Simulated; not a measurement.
**What a change does: single-point calculation on YbPd**

System: YbPd (2 atoms in the cell).
Method of the first run: DFT, PBE, plane waves, PAW, spin-orbit coupling.

The structure was built on a prototype by a generator; it need not be a known phase. Text and figures count atoms from 1; the logs count them from 0 in places.

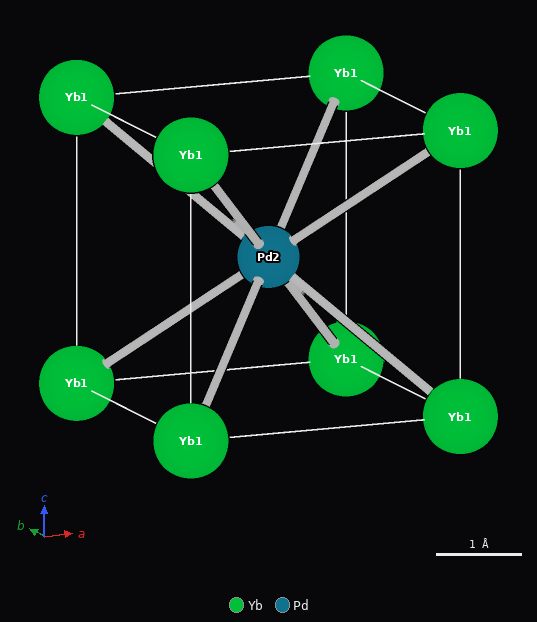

Figure 1. The structure (ball-and-stick view of the cell of the calculation, seen slightly off an axis; atoms are numbered from 1 in the order of the input). An atom can appear more than once, as a periodic image. Near neighbours in the periodic cell (some may lie outside the picture): Yb has 8 Pd at 2.99 Å; Pd has 8 Yb at 2.99 Å.

**Input, the first run**
```yaml
crystal:
  lattice:
    - [3.4470001228, 0.0, 0.0]
    - [0.0, 3.4470001228, 0.0]
    - [0.0, 0.0, 3.4470001228]
  atoms:
    - { symbol: Yb, position: [0.0, 0.0, 0.0] }
    - { symbol: Pd, position: [0.5, 0.5, 0.5] }
basis:
  ecutwfc: 420
  ecutrho_ratio: 4
kpoints:
  mp_grid: { grid: [8, 8, 8], shift: [0.5, 0.5, 0.5] }
hamiltonian:
  xc: pbe
scf:
  occupations: { method: gaussian, width: 0.05 }
  eigensolver: { kind: davidson }
output:
  forces: true
  stress: true
magnetization:
  noncollinear: true
  spin_orbit: true
```

Launched with:
```bash
dft run input.yaml --threads 4 --pin off --max-ram 9216MiB --backend cpu --events-out ev --progress --plain --runs-dir out
```

Hardware: 4 threads of Arm Neoverse V1, 24 GiB of memory available, shared host.

**Output, shortened to warnings, some set-up lines, iterations and results (the first run)**
```
Basis set: ecut = 420 eV, 799 PW (Γ), exchange–correlation on 48×48×48 points (8 copies of the dense FFT grid, shifted against one another)
Symmetry: 48 space group operations + 48 with time reversal
k-points: 20 of 512
Initial density: superposition of atomic densities (chi_scale 0.1, normalization cell)
[...]
SCF iter   1: F=—  HF=-20790.335402 eV  |F-HF|=—  |Δ(HF+E_count)|=         —  Δρ=2.12e-1  dr2=2.79e1  dr2_m=0.00e0 (ungated)  ethr=1.00e-1  |M|=0.00e0 ∫|m|=0.00e0 μB  …
SCF iter   2: F=—  HF=-20789.233776 eV  |F-HF|=—  |Δ(HF+E_count)|=    1.10e0  Δρ=3.14e-1  dr2=3.46e1  dr2_m=0.00e0 (ungated)  ethr=6.64e-2  |M|=0.00e0 ∫|m|=0.00e0 μB  …
SCF iter   3: F=—  HF=-20787.814698 eV  |F-HF|=—  |Δ(HF+E_count)|=    1.42e0  Δρ=7.72e-2  dr2=2.65e0  dr2_m=0.00e0 (ungated)  ethr=5.93e-3  |M|=0.00e0 ∫|m|=0.00e0 μB  …
SCF iter   4: F=—  HF=-20787.520075 eV  |F-HF|=—  |Δ(HF+E_count)|=   2.95e-1  Δρ=5.10e-2  dr2=9.82e-1  dr2_m=0.00e0 (ungated)  ethr=5.93e-3  |M|=0.00e0 ∫|m|=0.00e0 μB  …
SCF iter   5: F=—  HF=-20787.604561 eV  |F-HF|=—  |Δ(HF+E_count)|=   8.45e-2  Δρ=9.45e-2  dr2=3.47e0  dr2_m=0.00e0 (ungated)  ethr=2.34e-3  |M|=0.00e0 ∫|m|=0.00e0 μB  …
[... 7 lines ...]
SCF iter  13: F=—  HF=-20787.430650 eV  |F-HF|=—  |Δ(HF+E_count)|=   1.07e-6  Δρ=4.19e-5  dr2=5.37e-7  dr2_m=0.00e0 (ungated)  ethr=3.42e-8  |M|=0.00e0 ∫|m|=0.00e0 μB  …
SCF iter  14: F=—  HF=-20787.430650 eV  |F-HF|=—  |Δ(HF+E_count)|=   5.85e-8  Δρ=2.78e-5  dr2=2.46e-7  dr2_m=0.00e0 (ungated)  ethr=1.28e-9  |M|=0.00e0 ∫|m|=0.00e0 μB  …
SCF iter  15: F=—  HF=-20787.430650 eV  |F-HF|=—  |Δ(HF+E_count)|=   4.34e-8  Δρ=9.88e-6  dr2=2.35e-8  dr2_m=0.00e0 (ungated)  ethr=5.87e-10  |M|=0.00e0 ∫|m|=0.00e0 μB  …
SCF iter  16: F=-20787.430650 eV  HF=-20787.430650 eV  |F-HF|=1.84e-9  |Δ(HF+E_count)|=   1.14e-8  Δρ=3.15e-6  dr2=3.22e-9  dr2_m=0.00e0 (ungated)  ethr=5.59e-11  |M|=0.00e0 …
SCF 1 converged in 16 iterations: F = -20787.430650 eV  dr2 = 3.22e-9
  Residual-converged pass: ⟨swp⟩=2.0  Hψ=1530  notcnv=0  max |occ|·‖R‖ = 6.3e-6 eV (tolerance 6.7e-6 eV)  dr2=3.31e-9  dr2_m=0.00e0 (ungated)  dr2_onsite=2.97e-9  max |Δocc| = 5.5e-12
SCF converged after 16 iterations
Magnetization: |M| = 0.0000 μB,  M = (+0.0000, +0.0000, +0.0000) μB
Absolute magnetization: 0.0000 μB (∫|m|)
  site 0: m = (+0.0000, +0.0000, +0.0000) μB, |m| = 0.0000 μB  (R = 1.23 Å)
  site 1: m = (+0.0000, +0.0000, +0.0000) μB, |m| = 0.0000 μB  (R = 1.23 Å)
Free energy (F): -20787.430650 eV
Harris-Foulkes:  -20787.430650 eV  (|F-HF|=1.84e-9)
Internal energy: -20787.424061 eV  (E = F + TS)
E sigma→0 (E₀):  -20787.427355 eV
Entropy (-TS):   -0.006589 eV (-3.294 meV/atom)
Fermi energy:    16.917597 eV
--- Per-component energies (eV) ---
  E_band       = -55.764279
  E_kinetic    = 878.958881
  E_local      = -7307.415303  (includes V_loc(G=0)·N_el)
  E_nonlocal   = 749.636421
  E_hartree    = 3122.562731
  E_xc         = -336.473618
  E_vxc        = -420.864064  (∫ρ·V_xc dr)
  E_paw        = -11113.783979  (= ΣΔE_a)
  E_vpaw       = -201.211943  (= ΣTr[D̂ρ^β])
  E_aug_tail   = 0.000192  (compensation charges beyond the density's cutoff)
  E_ewald      = -6780.909385
  E_smearing   = -0.006589  (= −TS)
  E_closure    = 0.000000  (closes the sum)
  Σ components = -20787.430650   (vs F -20787.430650, Δ=0.00e0)
--- Forces (eV/Å), atoms counted from 1 ---
  atom   1  Yb    -0.00000000     0.00000000     0.00000000
  atom   2  Pd     0.00000000    -0.00000000     0.00000000
  max |Σ_I F_I| component: 4.61e-29 eV/Å
--- Stress (GPa, compression-positive) ---
        3.042190      -0.000000       0.000000
        0.000000       3.042190       0.000000
        0.000000       0.000000       3.042190
  P = ⅓ Tr σ = 3.0422 GPa (30.422 kbar)
```

The input of the second run differs as follows (lines with − go, lines with + come):
```diff
-  mp_grid: { grid: [8, 8, 8], shift: [0.5, 0.5, 0.5] }
+  mp_grid: { grid: [8, 8, 8] }
-  eigensolver: { kind: davidson }
+  convergence: { dr2_threshold: 0.0001 }
+  write_density: true
+  write_potential: true
+  elf: true
+  volumetric_format: npy
```

How does the second run compare with the first run?

The free energy of the second run is 6.8 meV per atom lower, which comes mainly from the change of mesh; a solver setting shouldn't move a converged energy. The pressure goes from 3.04 to 3.21 GPa. The SCF takes 12 iterations against 16. The irreducible k-points go from 20 to 35.

**Output, shortened to warnings, some set-up lines, iterations and results (the second run)**
```
Warning: scf.convergence.dr2_threshold = 1e-4 eV is looser than this run's default, which is 1e-7 eV or tighter. The error in the forces grows as the threshold's square root, so leave the key out unless less accurate forces are enough
Warning: output.stress: scf.convergence.dr2_threshold = 1e-4 eV is looser than the 2e-10 eV advised for a printed stress (1e-10 eV for each atom of the cell: 2). What an SCF threshold leaves in a stress goes as its square root, and in the free energy as the threshold itself, and one threshold admits the most on a small cell: of the crystals measured, under no hybrid functional and no lock of the …
Basis set: ecut = 420 eV, 799 PW (Γ), exchange–correlation on 48×48×48 points (8 copies of the dense FFT grid, shifted against one another)
Symmetry: 48 space group operations + 48 with time reversal
k-points: 35 of 512
Initial density: superposition of atomic densities (chi_scale 0.1, normalization cell)
[...]
SCF iter   1: F=—  HF=-20790.359518 eV  |F-HF|=—  |Δ(HF+E_count)|=         —  Δρ=2.12e-1  dr2=2.81e1  dr2_m=0.00e0 (ungated)  ethr=3.10e-3  |M|=0.00e0 ∫|m|=0.00e0 μB  …
SCF iter   2: F=—  HF=-20789.283786 eV  |F-HF|=—  |Δ(HF+E_count)|=    1.08e0  Δρ=3.07e-1  dr2=3.35e1  dr2_m=0.00e0 (ungated)  ethr=3.10e-3  |M|=0.00e0 ∫|m|=0.00e0 μB  …
SCF iter   3: F=—  HF=-20787.817066 eV  |F-HF|=—  |Δ(HF+E_count)|=    1.47e0  Δρ=7.82e-2  dr2=2.64e0  dr2_m=0.00e0 (ungated)  ethr=3.10e-3  |M|=0.00e0 ∫|m|=0.00e0 μB  …
SCF iter   4: F=—  HF=-20787.496209 eV  |F-HF|=—  |Δ(HF+E_count)|=   3.21e-1  Δρ=4.10e-2  dr2=6.07e-1  dr2_m=0.00e0 (ungated)  ethr=3.10e-3  |M|=0.00e0 ∫|m|=0.00e0 μB  …
SCF iter   5: F=—  HF=-20787.472327 eV  |F-HF|=—  |Δ(HF+E_count)|=   2.39e-2  Δρ=3.31e-2  dr2=4.04e-1  dr2_m=0.00e0 (ungated)  ethr=1.45e-3  |M|=0.00e0 ∫|m|=0.00e0 μB  …
SCF iter   6: F=—  HF=-20787.455536 eV  |F-HF|=—  |Δ(HF+E_count)|=   1.68e-2  Δρ=2.04e-2  dr2=1.63e-1  dr2_m=0.00e0 (ungated)  ethr=9.61e-4  |M|=0.00e0 ∫|m|=0.00e0 μB  …
SCF iter   7: F=—  HF=-20787.448297 eV  |F-HF|=—  |Δ(HF+E_count)|=   7.24e-3  Δρ=1.23e-2  dr2=6.11e-2  dr2_m=0.00e0 (ungated)  ethr=3.87e-4  |M|=0.00e0 ∫|m|=0.00e0 μB  …
SCF iter   8: F=—  HF=-20787.444847 eV  |F-HF|=—  |Δ(HF+E_count)|=   3.45e-3  Δρ=5.53e-3  dr2=1.22e-2  dr2_m=0.00e0 (ungated)  ethr=1.45e-4  |M|=0.00e0 ∫|m|=0.00e0 μB  …
SCF iter   9: F=—  HF=-20787.444149 eV  |F-HF|=—  |Δ(HF+E_count)|=   6.98e-4  Δρ=5.72e-4  dr2=8.58e-5  dr2_m=0.00e0 (ungated)  ethr=2.90e-5  |M|=0.00e0 ∫|m|=0.00e0 μB  …
SCF iter  10: F=—  HF=-20787.444207 eV  |F-HF|=—  |Δ(HF+E_count)|=   5.78e-5  Δρ=6.78e-4  dr2=1.25e-4  dr2_m=0.00e0 (ungated)  ethr=2.04e-7  |M|=0.00e0 ∫|m|=0.00e0 μB  …
SCF iter  11: F=—  HF=-20787.444214 eV  |F-HF|=—  |Δ(HF+E_count)|=   7.47e-6  Δρ=6.68e-4  dr2=1.41e-4  dr2_m=0.00e0 (ungated)  ethr=2.04e-7  |M|=0.00e0 ∫|m|=0.00e0 μB  …
SCF iter  12: F=-20787.444203 eV  HF=-20787.444203 eV  |F-HF|=2.84e-7  |Δ(HF+E_count)|=   1.14e-5  Δρ=3.16e-5  dr2=2.83e-7  dr2_m=0.00e0 (ungated)  ethr=2.04e-7  |M|=0.00e0 …
SCF 1 converged in 12 iterations: F = -20787.444203 eV  dr2 = 2.83e-7
  Residual-converged pass: ⟨swp⟩=3.2  Hψ=1655  notcnv=0  max |occ|·‖R‖ = 7.0e-9 eV (tolerance 1.0e-8 eV)  dr2=2.83e-7  dr2_m=0.00e0 (ungated)  dr2_onsite=5.43e-7  max |Δocc| = 4.3e-11
SCF converged after 12 iterations
Magnetization: |M| = 0.0000 μB,  M = (+0.0000, +0.0000, +0.0000) μB
Absolute magnetization: 0.0000 μB (∫|m|)
  site 0: m = (+0.0000, +0.0000, +0.0000) μB, |m| = 0.0000 μB  (R = 1.23 Å)
  site 1: m = (+0.0000, +0.0000, +0.0000) μB, |m| = 0.0000 μB  (R = 1.23 Å)
Free energy (F): -20787.444203 eV
Harris-Foulkes:  -20787.444203 eV  (|F-HF|=2.84e-7)
Internal energy: -20787.429888 eV  (E = F + TS)
E sigma→0 (E₀):  -20787.437046 eV
Entropy (-TS):   -0.014314 eV (-7.157 meV/atom)
Fermi energy:    16.809438 eV
--- Per-component energies (eV) ---
  E_band       = -57.047104
  E_kinetic    = 879.224874
  E_local      = -7305.489070  (includes V_loc(G=0)·N_el)
  E_nonlocal   = 748.574802
  E_hartree    = 3120.932689
  E_xc         = -336.632256
  E_vxc        = -421.069292  (∫ρ·V_xc dr)
  E_paw        = -11113.131734  (= ΣΔE_a)
  E_vpaw       = -200.165261  (= ΣTr[D̂ρ^β])
  E_aug_tail   = 0.000192  (compensation charges beyond the density's cutoff)
  E_ewald      = -6780.909385
  E_smearing   = -0.014314  (= −TS)
  E_closure    = -0.000000  (closes the sum)
  Σ components = -20787.444203   (vs F -20787.444203, Δ=0.00e0)
--- Forces (eV/Å), atoms counted from 1 ---
  atom   1  Yb    -0.00000000    -0.00000000     0.00000000
  atom   2  Pd     0.00000000    -0.00000000     0.00000000
  max |Σ_I F_I| component: 4.26e-29 eV/Å
--- Stress (GPa, compression-positive) ---
        3.213643      -0.000000       0.000000
        0.000000       3.213643       0.000000
        0.000000       0.000000       3.213643
  P = ⅓ Tr σ = 3.2136 GPa (32.136 kbar)
```

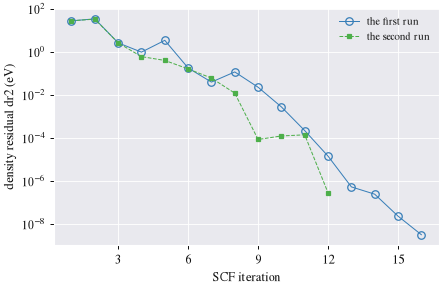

Figure 2. Convergence of the two runs: density residual dr2 against the SCF iteration. The first run takes 16 iterations in all, and the second run takes 12.

**The two runs side by side**

```csv
quantity,the first run,the second run
outcome,converged,converged
free energy per atom (eV),−10393.7153,−10393.7221
"energy per atom, smearing taken to zero (eV)",−10393.7137,−10393.7185
net moment of the cell (μB),0.00,0.00
absolute moment of the cell (μB),0.00,0.00
pressure (GPa),3.04,3.21
largest force (eV/Å),0.000,0.000
SCF iterations,16,12
irreducible k-points,20,35
plane waves at Γ,799,799
wall time (shared host),5.2 s,7.2 s
```

For the second run: These settings are looser than, or depart from, a standard set-up, so the numbers are not reference values for this system. Warnings: the SCF threshold is loose for the printed forces; the SCF threshold is looser than advised for the printed stress.
